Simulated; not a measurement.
## Run report: Yb, band-structure calculation (part 2 of 2)

Yb (P6₃/mmc, 4 atoms in the cell); DFT, PBE, all-electron LAPW, scalar-relativistic, no spin polarisation; 11×11×3 k-mesh, Fermi–Dirac smearing of 0.08 eV. It belongs to a series of runs on one base structure; here: volume scaled by 0.4, LAPW.

Geometry of the input (Å; fractional positions):
```
2.7231  0.0000  0.0000
-1.3615  2.3582  0.0000
0.0000  0.0000  8.8731
Yb 0.0000  0.0000  0.0000
Yb 0.0000  0.0000  0.5000
Yb 0.3333  0.6667  0.2500
Yb 0.6667  0.3333  0.7500
```

Output, continued:
```
  k-point 2: bands = ["-304.7566", "-304.7566", "-304.7473", "-304.7473", "-304.7473", "-304.7473", "-304.7377", "-304.7377", "-304.7377", "-304.7377", "-304.7130", "-304.7130", "-144.5348", "-144.5348", "-144.5257", "-144.5257", "-144.5257", "-144.5257", "-144.5224", "-144.5224", "-144.5224", "-144.5224", "-144.5224", "-144.5224", "-144.5224", "-144.5224", "-144.5015", "-144.5015", "-144.4945", "-144.4945", "-144.4945", "-144.4945", "-20.5479", "-20.2091", "-20.2045", "-19.8430", "5.0642", "6.9642", "6.9645", "8.6333", "8.8638", "8.9869", "8.9913", "9.1643", "9.1777", "9.1946", "9.4944", "9.5101", "26.4766", "28.7945", "28.9734", "29.0564", "29.8445", "29.8561", "30.0960", "30.1280", "30.1837", "30.2145", "30.3547", "30.3727", "30.3870", "30.3945", "30.4749", "30.4783", "30.4907", "30.5145", "30.5726", "30.6233", "30.6380", "30.6738", "30.6755", "30.6871", "30.8713", "30.8800", "30.8880", "30.8889", "30.8897", "30.8946", "30.9005", "30.9378", "33.6745", "34.1107", "34.2860", "34.3559", "34.8098", "35.0195", "35.1889", "35.9276", "36.2678", "36.3517", "36.6078", "37.1391", "38.2619", "38.5641", "40.7850", "41.0674"]
  k-point 31: bands = ["-304.7566", "-304.7566", "-304.7473", "-304.7473", "-304.7473", "-304.7473", "-304.7377", "-304.7377", "-304.7377", "-304.7377", "-304.7130", "-304.7130", "-144.5348", "-144.5348", "-144.5257", "-144.5257", "-144.5257", "-144.5257", "-144.5224", "-144.5224", "-144.5223", "-144.5223", "-144.5223", "-144.5223", "-144.5223", "-144.5223", "-144.5014", "-144.5014", "-144.4945", "-144.4945", "-144.4945", "-144.4945", "-19.7337", "-19.7195", "-19.6814", "-19.6678", "5.7738", "5.8268", "6.0701", "6.2101", "6.6545", "6.7394", "7.0379", "7.3061", "8.0043", "8.3400", "8.4907", "8.6171", "28.8686", "28.9384", "29.8980", "30.0050", "30.1307", "30.2044", "30.2575", "30.2686", "30.2907", "30.3197", "30.3914", "30.4233", "30.4744", "30.4784", "30.5089", "30.5239", "30.5516", "30.6145", "30.6462", "30.6592", "30.7042", "30.7284", "30.7604", "30.7640", "30.8039", "30.8060", "30.8165", "30.8228", "31.1655", "31.2508", "31.8920", "31.9164", "32.3095", "32.5512", "32.7089", "33.1353", "34.8368", "35.0459", "35.2864", "35.8619", "37.4451", "37.7662", "39.1998", "39.7128", "42.5814", "43.0637", "43.5163", "43.9301"]
--- Löwdin populations: 4 sites ---
  site symbol       q [e]
     0     Yb     69.9799
     1     Yb     69.9799
     2     Yb     69.9959
     3     Yb     69.9959
  spilling = 0.000173 (of n_electrons = 280.000000)
```

File dos.tsv:
```
# E-E_F[eV]	g_bin_mean(E)[states/eV]	N(E)
# format = dft-dos/2
# fermi_ev = 31.561465
# fermi_mp_grid = 11 11 3
# fermi_mp_shift = 0 0 0
# tetrahedron_fermi_ev = 31.560683
# g_bin_mean(E): the states in a bin one row spacing wide, centred on E, divided by that spacing. States that the method places at a single energy (under output.dos.method: tetrahedron, those of a tetrahedron whose four corners have one energy) are counted whole in the row whose bin holds that energy (on the edge of two bins, in the lower row). The sum of g_bin_mean over a run of rows, times the row spacing, is the number of states from half a spacing under the first of them to half a spacing over the last (a plain sum, not the trapezoid rule).
-14.000000	0.000000e0	9.600000e1
-13.800000	0.000000e0	9.600000e1
-13.600000	0.000000e0	9.600000e1
-13.400000	0.000000e0	9.600000e1
-13.200000	0.000000e0	9.600000e1
-13.000000	0.000000e0	9.600000e1
-12.800000	0.000000e0	9.600000e1
-12.600000	0.000000e0	9.600000e1
-12.400000	0.000000e0	9.600000e1
-12.200000	0.000000e0	9.600000e1
-12.000000	0.000000e0	9.600000e1
-11.800000	0.000000e0	9.600000e1
-11.600000	0.000000e0	9.600000e1
-11.400000	0.000000e0	9.600000e1
-11.200000	0.000000e0	9.600000e1
-11.000000	0.000000e0	9.600000e1
-10.800000	0.000000e0	9.600000e1
-10.600000	0.000000e0	9.600000e1
-10.400000	0.000000e0	9.600000e1
-10.200000	0.000000e0	9.600000e1
-10.000000	0.000000e0	9.600000e1
-9.800000	0.000000e0	9.600000e1
-9.600000	0.000000e0	9.600000e1
-9.400000	0.000000e0	9.600000e1
-9.200000	0.000000e0	9.600000e1
-9.000000	0.000000e0	9.600000e1
-8.800000	0.000000e0	9.600000e1
-8.600000	0.000000e0	9.600000e1
-8.400000	0.000000e0	9.600000e1
-8.200000	0.000000e0	9.600000e1
-8.000000	0.000000e0	9.600000e1
-7.800000	0.000000e0	9.600000e1
-7.600000	0.000000e0	9.600000e1
-7.400000	0.000000e0	9.600000e1
-7.200000	0.000000e0	9.600000e1
-7.000000	0.000000e0	9.600000e1
-6.800000	0.000000e0	9.600000e1
-6.600000	0.000000e0	9.600000e1
-6.400000	0.000000e0	9.600000e1
-6.200000	0.000000e0	9.600000e1
-6.000000	0.000000e0	9.600000e1
-5.800000	0.000000e0	9.600000e1
-5.600000	8.427437e-4	9.600000e1
-5.400000	1.259386e-2	9.600092e1
-5.200000	4.196269e-2	9.600592e1
-5.000000	9.125045e-2	9.601907e1
-4.800000	1.274068e-1	9.604139e1
-4.600000	1.324624e-1	9.606898e1
-4.400000	1.325581e-1	9.609425e1
-4.200000	1.451142e-1	9.612201e1
-4.000000	1.596812e-1	9.615230e1
-3.800000	3.435093e-1	9.619560e1
-3.600000	8.097390e-1	9.629864e1
-3.400000	1.518519e0	9.653479e1
-3.200000	2.003127e0	9.689451e1
-3.000000	2.424933e0	9.733296e1
-2.800000	3.551063e0	9.790931e1
-2.600000	5.575986e0	9.879128e1
-2.400000	5.925213e0	1.000162e2
-2.200000	4.872122e0	1.010920e2
-2.000000	7.504776e0	1.022301e2
-1.800000	8.495438e0	1.038407e2
-1.600000	1.664746e1	1.062863e2
-1.400000	2.180223e1	1.099829e2
-1.200000	5.271832e1	1.163386e2
-1.000000	6.568887e1	1.291603e2
-0.800000	8.124265e1	1.448259e2
-0.600000	2.092520e1	1.554013e2
-0.400000	8.310797e0	1.575380e2
-0.200000	6.427179e0	1.589264e2
0.000000	4.448775e0	1.600035e2
0.200000	3.217033e0	1.607616e2
0.400000	3.173872e0	1.613993e2
0.600000	2.725333e0	1.619454e2
0.800000	3.060922e0	1.625557e2
1.000000	2.539743e0	1.630987e2
1.200000	1.860647e0	1.635233e2
1.400000	2.845122e0	1.640005e2
1.600000	3.552155e0	1.646522e2
1.800000	3.883574e0	1.653938e2
2.000000	2.705229e0	1.660731e2
2.200000	3.032223e0	1.666396e2
2.400000	2.897060e0	1.672213e2
2.600000	2.757308e0	1.678266e2
2.800000	2.483173e0	1.682969e2
3.000000	4.070177e0	1.689271e2
3.200000	4.109147e0	1.697867e2
3.400000	3.531326e0	1.705518e2
3.600000	3.226875e0	1.712508e2
3.800000	3.360197e0	1.718585e2
4.000000	2.941094e0	1.725064e2
4.200000	3.753987e0	1.731686e2
4.400000	4.927230e0	1.740089e2
4.600000	3.399206e0	1.749209e2
4.800000	3.328903e0	1.755503e2
5.000000	3.697371e0	1.762697e2
5.200000	2.712695e0	1.769301e2
5.400000	2.878005e0	1.774437e2
5.600000	3.380775e0	1.780889e2
5.800000	2.959396e0	1.787290e2
6.000000	1.970796e0	1.792224e2
6.200000	1.943142e0	1.795959e2
6.400000	1.776751e0	1.799815e2
6.600000	1.768612e0	1.803298e2
6.800000	2.031783e0	1.807581e2
7.000000	1.775723e0	1.810920e2
7.200000	1.936144e0	1.814538e2
7.400000	2.367882e0	1.818861e2
7.600000	2.421837e0	1.823712e2
7.800000	2.145508e0	1.828405e2
8.000000	1.887376e0	1.832353e2
8.200000	1.619613e0	1.836001e2
```

File populations.tsv:
```
# site	symbol	l	j	q
# orbitals = lowdin
# n_electrons = 280.000000
# spilling = 0.000173
# projection_atom_Yb: 1s2 2s2 2p6 3s2 3p6 3d10 4s2 4p6 4d10 4f14 5s2 5p6 5d0 6s2
0	Yb	0_1S	-	1.999998
0	Yb	0_2S	-	1.999904
0	Yb	0_3S	-	1.998778
0	Yb	0_4S	-	1.987642
0	Yb	0_5S	-	1.814404
0	Yb	0_6S	-	0.330722
0	Yb	1_2P	-	6.000000
0	Yb	1_3P	-	5.999973
0	Yb	1_4P	-	5.998241
0	Yb	1_5P	-	5.759776
0	Yb	2_3D	-	10.000000
0	Yb	2_4D	-	9.999434
0	Yb	2_5D	-	2.522298
0	Yb	3_4F	-	13.568695
1	Yb	0_1S	-	1.999998
1	Yb	0_2S	-	1.999904
1	Yb	0_3S	-	1.998778
1	Yb	0_4S	-	1.987642
1	Yb	0_5S	-	1.814404
1	Yb	0_6S	-	0.330722
1	Yb	1_2P	-	6.000000
1	Yb	1_3P	-	5.999973
1	Yb	1_4P	-	5.998241
1	Yb	1_5P	-	5.759776
1	Yb	2_3D	-	10.000000
1	Yb	2_4D	-	9.999434
1	Yb	2_5D	-	2.522298
1	Yb	3_4F	-	13.568695
2	Yb	0_1S	-	1.999998
2	Yb	0_2S	-	1.999907
2	Yb	0_3S	-	1.998816
2	Yb	0_4S	-	1.988023
2	Yb	0_5S	-	1.819067
2	Yb	0_6S	-	0.333847
2	Yb	1_2P	-	6.000000
2	Yb	1_3P	-	5.999973
2	Yb	1_4P	-	5.998240
2	Yb	1_5P	-	5.759674
2	Yb	2_3D	-	10.000000
2	Yb	2_4D	-	9.999430
2	Yb	2_5D	-	2.533491
2	Yb	3_4F	-	13.565383
3	Yb	0_1S	-	1.999998
3	Yb	0_2S	-	1.999907
3	Yb	0_3S	-	1.998816
3	Yb	0_4S	-	1.988023
3	Yb	0_5S	-	1.819067
3	Yb	0_6S	-	0.333847
3	Yb	1_2P	-	6.000000
3	Yb	1_3P	-	5.999973
3	Yb	1_4P	-	5.998240
3	Yb	1_5P	-	5.759674
3	Yb	2_3D	-	10.000000
3	Yb	2_4D	-	9.999430
3	Yb	2_5D	-	2.533491
3	Yb	3_4F	-	13.565383
```

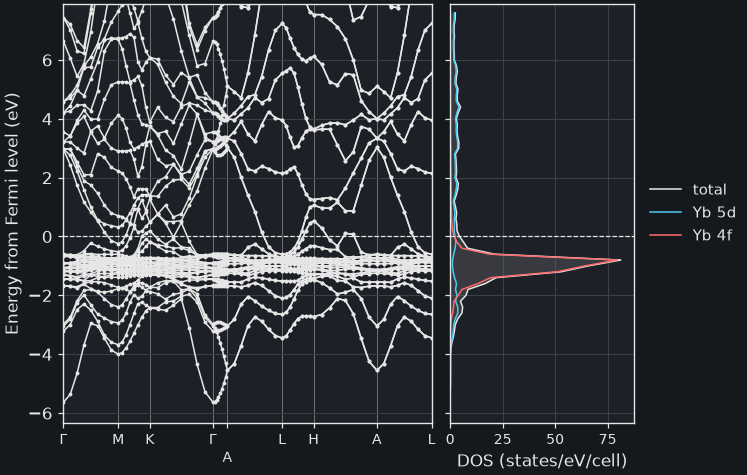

Figure 1. Band structure along Γ–M–K–Γ–A–L–H–A–L and density of states (projected on atomic shells), with energies from the Fermi level. Bands cross the Fermi level: a metal at this level of theory.

Cost: the run behind this (4 atoms in its input) took 1.7 min of wall time on 2 threads of Arm Neoverse V1, with a peak memory of 0.81 GiB. Command: `dft run input.yaml --threads 2 --pin off --max-ram 6144MiB --backend cpu --events-out ev --progress --plain --runs-dir out`. The host was shared, and the program was a development build.
